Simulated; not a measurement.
# Si(111) with SiHF2 on 25 % of the top atoms and H on the rest: bands and core levels

Aim: core-level components, unfolded bands and work function of Si(111) with SiHF2 on 25 % of the top atoms and H on the rest.

Calculated with an electronic-structure code; DFT, PBE, plane-wave PAW, scalar-relativistic; PAW set soft_1.

**1. The starting structure**

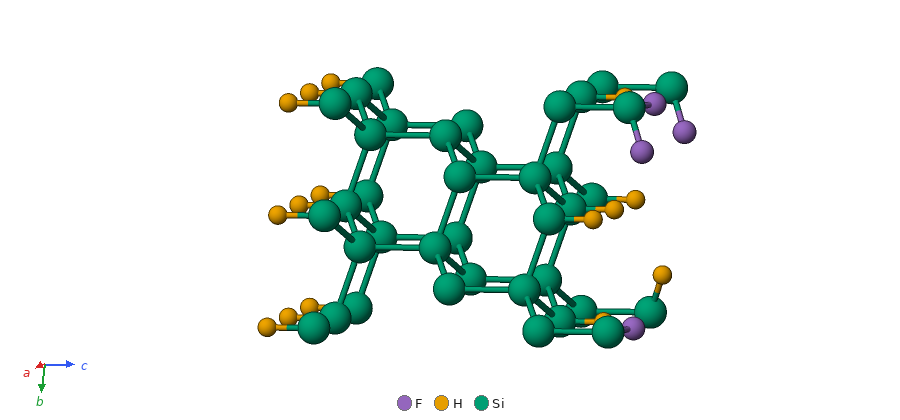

Start, viewed from the side, with the c axis across the page; fluorine purple, hydrogen orange, silicon teal. Some periodic images of atoms are drawn too.

The cell holds 35 atoms: 2 F, 8 H and 25 Si. Cell: a = 7.679 Å, b = 7.679 Å, c = 25.218 Å, α = 90.0°, β = 90.0°, γ = 60.0°. It derives from Si. How the cell was made: terminated face; group: SiHF2; share of top atoms: 0.25; rest: H; oxygen in back bonds: 0; lower face: H. Regions: ad, 7 atoms (1 Si, 2 F and 4 H); L1, 4 atoms (4 Si); L2, 4 atoms (4 Si); L3, 4 atoms (4 Si); mid, 4 atoms (4 Si); rest, 12 atoms (8 Si and 4 H). Vacuum lies along c.

**2. Relaxation**

Levels and vacuum steps follow bond lengths, so the atoms are relaxed first. 12 atoms are held to stand for the bulk. A dipole correction cancels the field between unlike faces.

input.yaml

```yaml
crystal:
  lattice:
    - [7.6791796437, 0.0, 0.0]
    - [3.8395898218, 6.6503646517, 0.0]
    - [0.0, 0.0, 25.2181769138]
  atoms:
    - { symbol: F, position: [4.4819e-05, 0.196456907, 0.722422441] }
    - { symbol: F, position: [0.803498829, 4.3708e-05, 0.722422441] }
    - { symbol: H, position: [0.18295153, 0.817008802, 0.720965555] }
    - { symbol: Si, position: [0.0, 0.0, 0.701231377] }
    - { symbol: H, position: [0.5, 0.0, 0.669508227] }
    - { symbol: H, position: [0.0, 0.5, 0.669508227] }
    - { symbol: H, position: [0.5, 0.5, 0.669508227] }
    - { symbol: Si, position: [0.0, 0.0, 0.615182333] }
    - { symbol: Si, position: [0.5, 0.0, 0.615182333] }
    - { symbol: Si, position: [0.0, 0.5, 0.615182333] }
    - { symbol: Si, position: [0.5, 0.5, 0.615182333] }
    - { symbol: Si, position: [0.833333333, 0.333333333, 0.584103441] }
    - { symbol: Si, position: [0.333333333, 0.333333333, 0.584103441] }
    - { symbol: Si, position: [0.833333333, 0.833333333, 0.584103441] }
    - { symbol: Si, position: [0.333333333, 0.833333333, 0.584103441] }
    - { symbol: Si, position: [0.833333333, 0.333333333, 0.490866766] }
    - { symbol: Si, position: [0.333333333, 0.333333333, 0.490866766] }
    - { symbol: Si, position: [0.833333333, 0.833333333, 0.490866766] }
    - { symbol: Si, position: [0.333333333, 0.833333333, 0.490866766] }
    - { symbol: Si, position: [0.166666667, 0.166666667, 0.459787874] }
    - { symbol: Si, position: [0.666666667, 0.166666667, 0.459787874] }
    - { symbol: Si, position: [0.166666667, 0.666666667, 0.459787874] }
    - { symbol: Si, position: [0.666666667, 0.666666667, 0.459787874] }
    - { symbol: Si, position: [0.166666667, 0.166666667, 0.366551199] }
    - { symbol: Si, position: [0.666666667, 0.166666667, 0.366551199] }
    - { symbol: Si, position: [0.166666667, 0.666666667, 0.366551199] }
    - { symbol: Si, position: [0.666666667, 0.666666667, 0.366551199] }
    - { symbol: Si, position: [0.0, 0.0, 0.335472307] }
    - { symbol: Si, position: [0.5, 0.0, 0.335472307] }
    - { symbol: Si, position: [0.0, 0.5, 0.335472307] }
    - { symbol: Si, position: [0.5, 0.5, 0.335472307] }
    - { symbol: H, position: [0.0, 0.0, 0.277577559] }
    - { symbol: H, position: [0.5, 0.0, 0.277577559] }
    - { symbol: H, position: [0.0, 0.5, 0.277577559] }
    - { symbol: H, position: [0.5, 0.5, 0.277577559] }
kpoints:
  mp_grid: { grid: [3, 3, 1] }
scf:
  occupations: { method: fermi_dirac, width: 0.02 }
  n_extra_bands: 25
hamiltonian:
  xc: pbe
  pseudopotentials: { kind: paw, paw: { folder: soft_1 } }
output:
  forces: true
  write_potential: true
  volumetric_format: []
efield:
  axis: 3
  dipole_correction: true
relax:
  f_tol: 0.03
  max_steps: 70
  constraints: [{ sites: [23, 24, 25, 26, 27, 28, 29, 30, 31, 32, 33, 34] }]
```

On the command line:

```bash
$ dft run input.yaml --threads 8 --pin off --max-ram 22528MiB --backend cpu --events-out ev --progress --plain --runs-dir out
```

Numbers of over 12 decimals in the logs are rounded to 6 here.

The program printed:

```text
scf.n_extra_bands = 25 over 61 filled bands (N_el = 122.0): the run solves 86 bands
Engine: dft, x86_64-unknown-linux-gnu
Pseudopotentials: kind: paw
Pseudopotential: F, paw, valence charge 7, recommended cutoff 420 eV (normal), soft_1/F.paw
Pseudopotential: H, paw, valence charge 1, recommended cutoff 420 eV (normal), soft_1/H.paw
Pseudopotential: Si, paw, valence charge 4, recommended cutoff 420 eV (normal), soft_1/Si.paw
Functional definition: PBE
  parameter kappa = 0.804
  parameter beta = 0.066725
  exchange = pbe_x(kappa = kappa, mu = beta*pi^2/3)
  correlation = pbe_c(beta = beta)
Crystal: 35 atoms, lattice volume = 1287.876 Å³
Basis set: ecut = 420 eV, 25063 PW (Γ), exchange–correlation on 108×108×360 points (8 copies of the dense FFT grid, shifted against one another)
Bands: 86, of which v1, the nominal top of the filled ones, is band 61 counted from 1 (60 counted from 0)
Symmetry: 1 space group operations
Space group: P1 (ITA 1), of the structure as read, at distance tolerance 1.1e-4 Å
k-points: 5 of 9 (time reversal used)
Non-local potential: F, projectors of the file, l = 0: 2, l = 1: 2, l = 2: 1
Non-local potential: H, projectors of the file, l = 0: 2, l = 1: 1
Non-local potential: Si, projectors of the file, l = 0: 2, l = 1: 2, l = 2: 1
PAW form: soft (Blöchl's): semilocal exchange-correlation on the pseudo side does not see the compensation charge
PAW one-centre angular grid: F, 110 points (default); XC on 64 Gauss nodes
PAW one-centre angular grid: H, 110 points (default); XC on 64 Gauss nodes
PAW one-centre angular grid: Si, 110 points (default); XC on 64 Gauss nodes
Initial density: superposition of atomic densities (neutral atoms: chi_scale 0, normalization atom)
Initial wavefunctions: pseudopotential atomic-orbital guess
Functional: x = pbe(κ = 0.804, μ = 0.219515), c = pbe(β = 0.066725)
SCF iter   1: F=—  HF=-17645.553596 eV  |F-HF|=—  |Δ(HF+E_count)|=         —  Δρ=4.40e-2  dr2=2.13e1  ethr=3.10e-3  p=0.000 e·Å  D=1.18e-6 V/Å  ΔV_dip=-0.00 eV  dr2_dipole=1.13e-2  V_vac-E_F(+/−)=6.33/6.33 eV  ⟨swp⟩=10.0  Hψ=2793  notcnv=0  defer=23
efield: sawtooth ramp at fractional position 0.9500 (placed from the atoms, in the widest stretch of the axis that holds none; the zero of the levels goes with the place), width 0.1000; the density the first Hamiltonian is built on has a dipole p = 0.000 e·Å; the dipole correction subtracts the counter field D = 1.18e-6 V/Å, which shifts the + side's vacuum level by -0.00 eV against the − side's; the planar-averaged density in the ramp window peaks in size at 1.8e-6 e/Å³
preconditioner: auto → Resta (q_TF=auto, 1.842 Å⁻¹)  ε∞=2.7  [insulator: Δε(μ)=1.436 eV  Ē_g=8.518 eV  σ=0.020 eV  W_gap=1.00  n_scr=134 (ndim 8)  ℏωp=11.2 eV  f_vac=0.475  D(μ)=0.00/eV (n_scr^D=0)  ε∞_Penn≈2.7  vacuum switching on, ρ_ref=5.3e-3 e/Å³]
SCF iter   2: F=—  HF=-17640.662716 eV  |F-HF|=—  |Δ(HF+E_count)|=    4.89e0  Δρ=2.11e-2  dr2=5.07e0  ethr=3.10e-3  p=-0.088 e·Å  D=-1.24e-2 V/Å  ΔV_dip=0.31 eV  dr2_dipole=6.91e-4  V_vac-E_F(+/−)=5.93/5.62 eV  ⟨swp⟩=3.0  Hψ=853  notcnv=0  defer=96
SCF iter   3: F=—  HF=-17639.619917 eV  |F-HF|=—  |Δ(HF+E_count)|=    1.04e0  Δρ=1.17e-2  dr2=1.24e0  ethr=3.10e-3  p=-0.052 e·Å  D=-7.34e-3 V/Å  ΔV_dip=0.19 eV  dr2_dipole=1.62e-2  V_vac-E_F(+/−)=4.72/4.53 eV  ⟨swp⟩=3.0  Hψ=852  notcnv=0  defer=96
SCF iter   4: F=—  HF=-17639.318971 eV  |F-HF|=—  |Δ(HF+E_count)|=   3.01e-1  Δρ=1.54e-3  dr2=3.71e-2  ethr=1.02e-3  p=-0.138 e·Å  D=-1.94e-2 V/Å  ΔV_dip=0.49 eV  dr2_dipole=4.46e-3  V_vac-E_F(+/−)=4.77/4.28 eV  ⟨swp⟩=3.0  Hψ=852  notcnv=0  defer=91
SCF iter   5: F=—  HF=-17639.342996 eV  |F-HF|=—  |Δ(HF+E_count)|=   2.40e-2  Δρ=6.93e-4  dr2=6.43e-2  ethr=3.04e-5  p=-0.042 e·Å  D=-5.87e-3 V/Å  ΔV_dip=0.15 eV  dr2_dipole=3.10e-2  V_vac-E_F(+/−)=4.47/4.32 eV  ⟨swp⟩=4.4  Hψ=823  notcnv=0  defer=86
SCF iter   6: F=—  HF=-17639.334757 eV  |F-HF|=—  |Δ(HF+E_count)|=   8.24e-3  Δρ=1.90e-4  dr2=6.15e-4  ethr=3.04e-5  p=-0.110 e·Å  D=-1.55e-2 V/Å  ΔV_dip=0.39 eV  dr2_dipole=5.00e-7  V_vac-E_F(+/−)=4.57/4.18 eV  ⟨swp⟩=4.8  Hψ=546  notcnv=0  defer=86
SCF iter   7: F=—  HF=-17639.334864 eV  |F-HF|=—  |Δ(HF+E_count)|=   1.06e-4  Δρ=7.39e-5  dr2=2.00e-4  ethr=5.04e-7  p=-0.111 e·Å  D=-1.56e-2 V/Å  ΔV_dip=0.39 eV  dr2_dipole=9.00e-7  V_vac-E_F(+/−)=4.57/4.17 eV  ⟨swp⟩=2.0  Hψ=733  notcnv=0  defer=86
SCF iter   8: F=—  HF=-17639.334858 eV  |F-HF|=—  |Δ(HF+E_count)|=   5.70e-6  Δρ=2.77e-5  dr2=3.99e-5  ethr=1.64e-7  p=-0.111 e·Å  D=-1.55e-2 V/Å  ΔV_dip=0.39 eV  dr2_dipole=8.12e-7  V_vac-E_F(+/−)=4.56/4.16 eV  ⟨swp⟩=2.0  Hψ=582  notcnv=0  defer=86
SCF iter   9: F=-17639.334855 eV  HF=-17639.334855 eV  |F-HF|=7.78e-8  |Δ(HF+E_count)|=   3.07e-6  Δρ=8.32e-6  dr2=1.09e-6  ethr=1.84e-8  p=-0.110 e·Å  D=-1.55e-2 V/Å  ΔV_dip=0.39 eV  dr2_dipole=1.26e-8  V_vac-E_F(+/−)=4.56/4.17 eV  ⟨swp⟩=13.0  Hψ=4162  notcnv=0
SCF 1 converged in 9 iterations: F = -17639.334855 eV  dr2 = 1.09e-6
  greatest PAW one-centre occupation: 0.932 electrons in one spin orbital (limit 2), on the F atom at site 0 (counted from 0), in its partial waves of l = 0
relax step   1: F+E_penalty+E_count = -17639.33485485 eV  Δ(F+E_penalty+E_count) = +0.000e0 eV  max|allowed force component| = 2.879e0 eV/Å  Δτ_max = 0.0000 Å  (9 SCF iters, dr2 threshold 2.25e-5 eV, accepted)
Initial density: handed on by an earlier stage of this run
Initial wavefunctions: those handed on with the density
iter 1 solved again at ethr=2.56e-4 eV; its pass at ethr=3.10e-3 eV (dr2=3.12e-1 eV) is discarded
SCF iter   1: F=—  HF=-17640.071500 eV  |F-HF|=—  |Δ(HF+E_count)|=         —  Δρ=6.05e-3  dr2=3.26e-1  ethr=2.56e-4  p=-0.110 e·Å  D=-1.55e-2 V/Å  ΔV_dip=0.39 eV  dr2_dipole=6.67e-4  V_vac-E_F(+/−)=4.54/4.15 eV  ⟨swp⟩=2.0  Hψ=1832  notcnv=0  defer=86
efield: sawtooth ramp at fractional position 0.9500 (handed on by an earlier solve), width 0.1000; the density the first Hamiltonian is built on has a dipole p = -0.110 e·Å; the dipole correction subtracts the counter field D = -1.55e-2 V/Å, which shifts the + side's vacuum level by +0.39 eV against the − side's; the planar-averaged density in the ramp window peaks in size at 2.4e-6 e/Å³
preconditioner: auto → Resta (q_TF=auto, 1.842 Å⁻¹)  ε∞=2.9  [insulator: Δε(μ)=1.105 eV  Ē_g=8.156 eV  σ=0.020 eV  W_gap=1.00  n_scr=134 (ndim 8)  ℏωp=11.2 eV  f_vac=0.498  D(μ)=0.00/eV (n_scr^D=0)  ε∞_Penn≈2.9  vacuum switching on, ρ_ref=4.8e-3 e/Å³]
[...]
SCF iter   6: F=—  HF=-17640.139345 eV  |F-HF|=—  |Δ(HF+E_count)|=   9.75e-7  Δρ=4.25e-6  dr2=2.39e-7  ethr=5.26e-9  p=-0.176 e·Å  D=-2.48e-2 V/Å  ΔV_dip=0.62 eV  dr2_dipole=1.41e-8  V_vac-E_F(+/−)=4.75/4.13 eV  ⟨swp⟩=2.0  Hψ=640  notcnv=0  defer=95
SCF iter   7: F=-17640.139345 eV  HF=-17640.139345 eV  |F-HF|=4.84e-9  |Δ(HF+E_count)|=   9.99e-8  Δρ=1.16e-6  dr2=2.04e-8  ethr=8.20e-11  p=-0.176 e·Å  D=-2.48e-2 V/Å  ΔV_dip=0.62 eV  dr2_dipole=1.61e-9  V_vac-E_F(+/−)=4.75/4.13 eV  ⟨swp⟩=11.0  Hψ=3153  notcnv=0
SCF 15 converged in 7 iterations: F = -17640.139345 eV  dr2 = 2.04e-8
relax step  15: F+E_penalty+E_count = -17640.13934482 eV  Δ(F+E_penalty+E_count) = -3.930e-4 eV  max|allowed force component| = 1.068e-2 eV/Å  Δτ_max = 0.0319 Å  (7 SCF iters, accepted)
NSCF: frozen V_eff on 5 k-points
the band table was solved once a step of the walk had ended and its energy, with any forces and stress, was formed, with the checks that follow a solve (3089 applications of the Hamiltonian). They found nothing against the state; the energy, forces and stress were not computed again (output.eigenvalues in the input reference)
WARN: The output density's exchange-correlation potential varies sharply where the density is thin. Do not read a vacuum level from v_tot or v_xc, or from such a field of the output density. On a cell that repeats whose density bears no net charge and no dipole along the vacuum's axis use v_es (v_loc + v_h of the components); under efield.dipole_correction with no amplitude use v_es + v_field, which holds any externa [...]
SCF converged after 7 iterations
Free energy (F): -17640.139345 eV
Harris-Foulkes:  -17640.139345 eV  (|F-HF|=4.84e-9)
Internal energy: -17640.139345 eV  (E = F + TS)
E sigma→0 (E₀):  -17640.139345 eV
Fermi energy:    0.121587 eV
Dipole field:    D = -0.024788 V/Å  (p = -0.176423 e·Å, saw-weighted, corrected)
Work function:   Φ+ = 4.7536 eV   Φ− = 4.1285 eV
Levels:          The Fermi level and band energies are counted from a zero that moves with the ramp; work functions are not
--- Per-component energies (eV) ---
  E_band       = -748.564702
  E_kinetic    = 1519.154518
  E_local      = -32647.330432  (includes V_loc(G=0)·N_el)
  E_nonlocal   = 748.306162
  E_hartree    = 15650.298765
  E_xc         = -1632.643053
  E_vxc        = -1477.307155  (∫ρ·V_xc dr)
  E_paw        = -13205.398556  (= ΣΔE_a)
  E_vpaw       = -193.013775  (= ΣTr[D̂ρ^β])
  E_aug_tail   = -0.005570  (compensation charges beyond the density's cutoff)
  E_efield     = 0.002187  (sawtooth field / dipole correction)
  E_vefield    = 1.037765  (∫n·V_field dr)
  E_ewald      = 11927.476635
  E_smearing   = -0.000000  (= −TS)
  E_closure    = 0.000000  (closes the sum)
  Σ components = -17640.139345   (vs F -17640.139345, Δ=0.00e0)
--- Forces (eV/Å), atoms counted from 1 ---
  atom   1  F     -0.00318300    -0.00453541    -0.00407202
  atom   2  F     -0.00300504     0.00196175    -0.00003819
  atom   3  H     -0.00094544     0.00402951    -0.00452045
  atom   4  Si     0.00598553     0.00086355     0.01067595
  atom   5  H     -0.00187718     0.00068287    -0.00337487
  atom   6  H     -0.00095026    -0.00208337    -0.00379194
  atom   7  H     -0.00018879    -0.00127593    -0.00246465
  atom   8  Si     0.00077883    -0.00218564    -0.00044814
  atom   9  Si    -0.00011011    -0.00099722     0.00320579
  atom  10  Si    -0.00006004     0.00110550     0.00309668
  atom  11  Si     0.00075650     0.00100279     0.00271581
  atom  12  Si     0.00013160    -0.00007673     0.00075747
  atom  13  Si    -0.00015545     0.00032741     0.00037552
  atom  14  Si     0.00077839     0.00001436    -0.00140295
  atom  15  Si     0.00006599     0.00056221    -0.00024106
  atom  16  Si     0.00039363     0.00108226     0.00053208
  atom  17  Si    -0.00005249    -0.00040297     0.00015185
  atom  18  Si    -0.00168941    -0.00041201    -0.00023093
  atom  19  Si     0.00016867    -0.00052840     0.00004426
  atom  20  Si    -0.00024755     0.00002286    -0.00029815
  atom  21  Si     0.00040578    -0.00046758     0.00057424
  atom  22  Si     0.00094644     0.00080079     0.00024479
  atom  23  Si     0.00083614     0.00019105    -0.00155260
  atom  24  Si    -0.00163713     0.00530663    -0.07313385
  atom  25  Si     0.00231039     0.00582698    -0.07365099
  atom  26  Si     0.00014542    -0.00477637    -0.08050078
  atom  27  Si     0.00045126    -0.00609447    -0.06778240
  atom  28  Si    -0.00001672    -0.00022395     0.85017941
  atom  29  Si    -0.00019289     0.00208737     0.85223058
  atom  30  Si     0.00230559    -0.00089128     0.84494477
  atom  31  Si    -0.00249618    -0.00108187     0.84497231
  atom  32  H      0.00003854    -0.00018750    -0.77380244
  atom  33  H      0.00015145    -0.00051174    -0.77392726
  atom  34  H     -0.00043762     0.00035572    -0.77470695
  atom  35  H      0.00059738     0.00051655    -0.77469631
  max |Σ_I F_I| component: 6.46e-5 eV/Å
--- Band table (eV; the first three rows and the last of 5) ---
  k-point 0: bands = [... 57 lower, -0.8893, -0.8885, -0.4424, -0.4421, 0.6905, 0.6932, 0.6976, 1.1688, ... 21 higher]
  k-point 1: bands = [... 57 lower, -1.5740, -1.4833, -1.3891, -0.8429, 0.8307, 1.4508, 1.4824, 1.5500, ... 21 higher]
  k-point 2: bands = [... 57 lower, -1.5674, -1.4829, -1.3880, -0.8424, 0.8331, 1.4462, 1.4902, 1.5353, ... 21 higher]
  k-point 4: bands = [... 57 lower, -2.3590, -1.6131, -1.5961, -1.4815, 1.9532, 1.9779, 2.0062, 2.1855, ... 21 higher]
--- Relaxed structure (15 steps of the walk, 13 accepted, 0 SCFs on fresh bases) ---
  F+E_penalty+E_count = -17640.13934482 eV   max|allowed force component| = 1.068e-2 eV/Å
  atoms:
    - { symbol: F, position: [0.108393, 0.116480, 0.731687] }
    - { symbol: F, position: [0.776232, 0.107883, 0.731829] }
    - { symbol: H, position: [0.108962, 0.791261, 0.735206] }
    - { symbol: Si, position: [0.00374927, -0.00640363, 0.709906] }
    - { symbol: H, position: [0.501024, -0.00186779, 0.675888] }
    - { symbol: H, position: [-0.000644662, 0.502213, 0.675908] }
    - { symbol: H, position: [0.498979, 0.501755, 0.675896] }
    - { symbol: Si, position: [0.000300453, -0.000461212, 0.616441] }
    - { symbol: Si, position: [0.500123, -0.000163911, 0.616366] }
    - { symbol: Si, position: [0.000310304, 0.500220, 0.616334] }
    - { symbol: Si, position: [0.499665, 0.500103, 0.616319] }
    - { symbol: Si, position: [0.833158, 0.333865, 0.585784] }
    - { symbol: Si, position: [0.333514, 0.333036, 0.585702] }
    - { symbol: Si, position: [0.833014, 0.833083, 0.585354] }
    - { symbol: Si, position: [0.334038, 0.833024, 0.585349] }
    - { symbol: Si, position: [0.833466, 0.333147, 0.491999] }
    - { symbol: Si, position: [0.333369, 0.333301, 0.492003] }
    - { symbol: Si, position: [0.833453, 0.833482, 0.491737] }
    - { symbol: Si, position: [0.333168, 0.833427, 0.491732] }
    - { symbol: Si, position: [0.166675, 0.166825, 0.460176] }
    - { symbol: Si, position: [0.666532, 0.166864, 0.460173] }
    - { symbol: Si, position: [0.166797, 0.666428, 0.460136] }
    - { symbol: Si, position: [0.666753, 0.666570, 0.460222] }
    - { symbol: Si, position: [0.166666667, 0.166666667, 0.366551] }
    - { symbol: Si, position: [0.666667, 0.166666667, 0.366551] }
    - { symbol: Si, position: [0.166667, 0.666666667, 0.366551] }
    - { symbol: Si, position: [0.666667, 0.666666667, 0.366551] }
    - { symbol: Si, position: [0.0, 0.0, 0.335472307] }
    - { symbol: Si, position: [0.500000, 0.0, 0.335472307] }
    - { symbol: Si, position: [-2.7755575615628914e-17, 0.5, 0.335472307] }
    - { symbol: Si, position: [0.500000, 0.5, 0.335472307] }
    - { symbol: H, position: [0.0, 0.0, 0.277578] }
    - { symbol: H, position: [0.500000, 0.0, 0.277578] }
    - { symbol: H, position: [-2.7755575615628914e-17, 0.5, 0.277578] }
    - { symbol: H, position: [0.500000, 0.5, 0.277578] }
```

Run time: 87 s. Hardware: 8 threads of AMD EPYC 7B13 (Zen 3), shared host; peak memory 2.8 GiB.

Relaxation path:

```
step  energy less that of the first step (eV)  largest force component (eV/Å)
   1                                   0.0000                          2.8787
   2                                  -0.6601                          1.0795
   3                                  -0.7501                          0.6294
   4                                  -0.7837                          0.1327
   5                                  -0.7922                          0.0800
   6                                  -0.7976                          0.0225
   7                                  -0.7955                          0.3828
   8                                  -0.7997                          0.0875
   9                                  -0.8006                          0.1796
  10                                  -0.8021                          0.1001
  11                                  -0.8034                          0.0073
  12                                  -0.8034                          0.0072
  13                                  -0.8041                          0.0397
  14                                  -0.8041                          0.0729
  15                                  -0.8045                          0.0107
```

Relaxation steps 7, 14 were tried and not accepted.

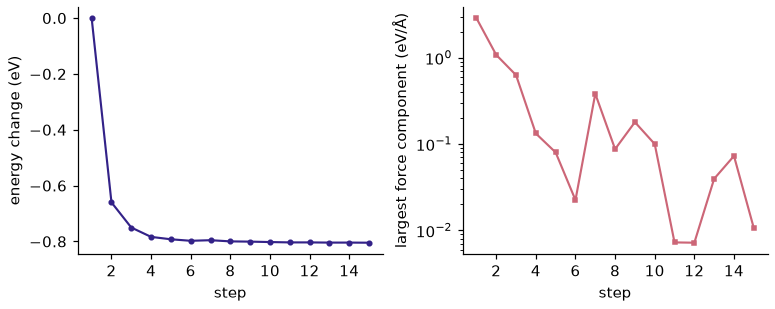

Energy and largest force along the relaxation.

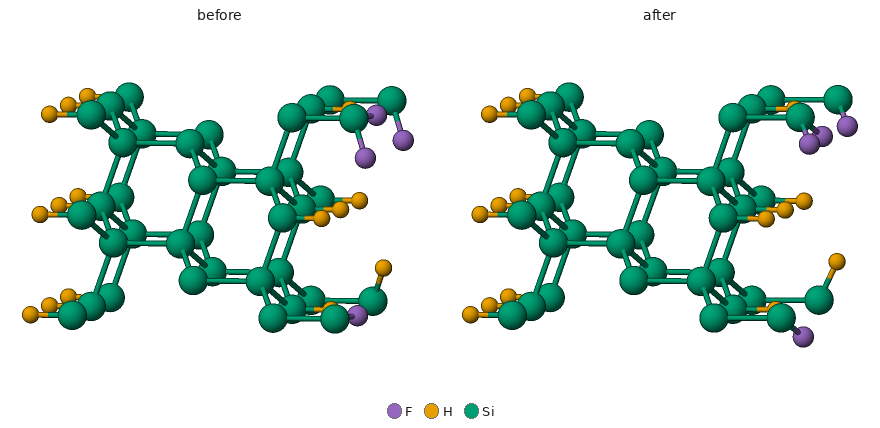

The structure before and after the relaxation, drawn at the same scale.

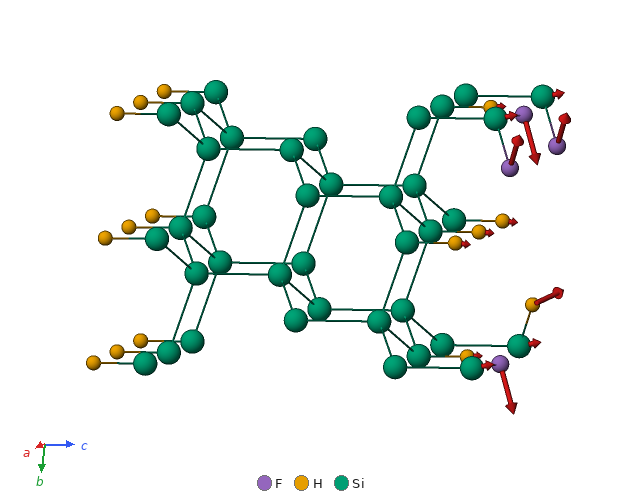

Displacements in the relaxation, exaggerated; the longest in the cell stands for 0.78 Å. Some periodic images of atoms are drawn too.

The atoms that moved most (Å):

```
atom      dx      dy     dz  length
  F1   0.525  -0.532  0.234   0.783
  F2   0.205   0.717  0.237   0.783
  H3  -0.667  -0.171  0.359   0.777
 Si4   0.004  -0.043  0.219   0.223
  H6   0.004   0.015  0.161   0.162
  H7  -0.001   0.012  0.161   0.162
  H5   0.001  -0.012  0.161   0.161
Si12   0.001   0.004  0.042   0.043
```

Numbers from this step:

* free energy: -17640.1393 eV
* Fermi energy: 0.1216 eV
* symmetry operations: 1
* gap on the k-mesh: 1.133 eV
* ionisation potential, upper face: 5.317 eV
* upper vacuum level less the lowest empty level (Kohn–Sham affinity): 4.184 eV
* ionisation potential, lower face: 4.692 eV

The relaxation ends 23 meV an atom lower, with a largest force component of 0.011 eV/Å on the free atoms.

(Continued in part 2 of 3.)

[Logs are printed without paths, hosts, clocks, repeated set-up lines and the standing remarks that a program may print on its own settings, such as how far it seeks lower states.]

[Hosts, paths, dates, database ids (printed as entryN), source tags and the programs' standing remarks are cut or masked in the printed files.]

[Maps of the electrostatic potential energy from the program leave out the sawtooth potential of an applied field or a dipole correction, so their vacuum need not be flat; work functions include it.]
